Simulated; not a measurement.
Input

```
crystal:
  lattice:
    - [2.3180598063, -3.7500812219, 0.0]
    - [2.3180598063, 3.7500812219, 0.0]
    - [0.0, 0.0, 7.2348088681]
  atoms:
    - { symbol: B, position: [0.8848405185, 0.1151594815, 0.5] }
    - { symbol: B, position: [0.1151594815, 0.8848405185, 0.5] }
    - { symbol: F, position: [0.2182659346, 0.2182659346, 0.3584834061] }
    - { symbol: F, position: [0.7817340654, 0.7817340654, 0.3584834061] }
    - { symbol: F, position: [0.2182659346, 0.2182659346, 0.6415165939] }
    - { symbol: F, position: [0.7817340654, 0.7817340654, 0.6415165939] }
basis:
  ecutwfc: 420
kpoints:
  mp_grid: { grid: [10, 10, 6] }
hamiltonian:
  xc: pbe
scf:
  occupations: { method: gaussian, width: 0.02 }
output:
  forces: true
  stress: true
  eigenvalues: true
  write_density: true
  write_potential: true
  elf: true
  volumetric_format: npy
relax:
  adjacent_minimum: "off"
  f_tol: 0.01
  max_steps: 80
  cell: { stress_tol: 0.05 }
```

Run with:

```sh
dft run input.yaml --threads 1 --pin off --max-ram 2560MiB --backend cpu --events-out ev --progress --plain --runs-dir out
```

Below, planes, directions and counts refer to the conventional cell (a = 4.65 Å, b = 7.61 Å, c = 7.17 Å, α = 90.00°, β = 90.00°, γ = 90.00°).

The fields are those of the relaxed geometry.

Space group Cmmm; started from the random prototype, which need not be the ambient phase.

Level of theory: DFT PBE, scalar-relativistic, plane waves, PAW.

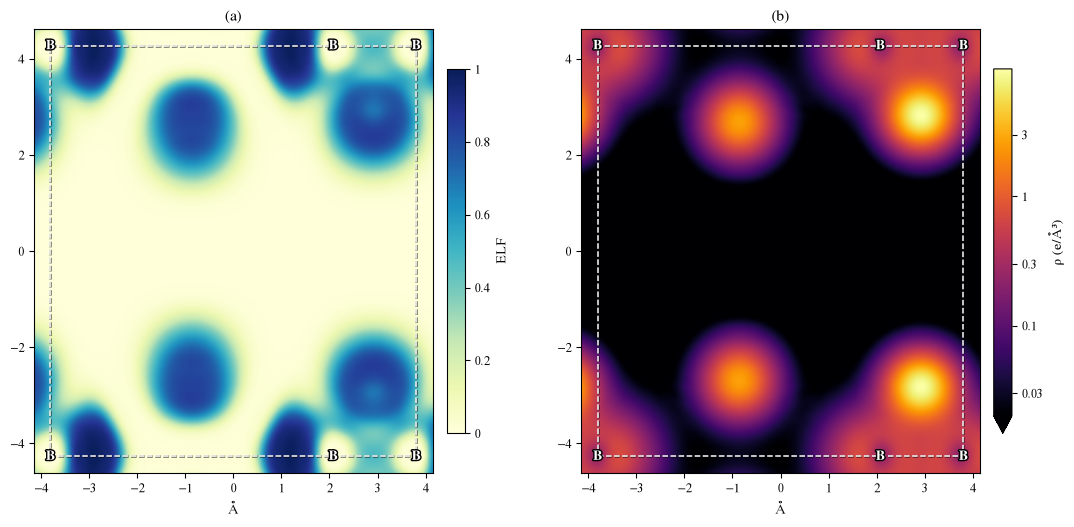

BF$_{2}$. (a) ELF; (b) valence charge density (pseudo) on the (101̄) plane of the conventional cell.

Core electrons are frozen (PAW), and the valence fields are smoothed inside the atomic spheres.

**Read the bonding off the picture.**

The plane passes through B nuclei. Atoms just off the plane (F, 0.3 Å away) can leave unmarked features too. B–B (1.73 Å): the density is about 0.61 e/Å³ at the midpoint; the ELF is about 0.50 at the midpoint. The density dies away to nearly zero in the voids. The ELF also peaks beside F, away from the bonds: lone-pair regions.

The PBE cell relaxation behind this (6 atoms in its input) needed 2.2 min on one thread of Intel Xeon at 2.7 GHz, with a peak memory of 0.59 GiB. The host was shared, so the time is rough. The program was a development build.
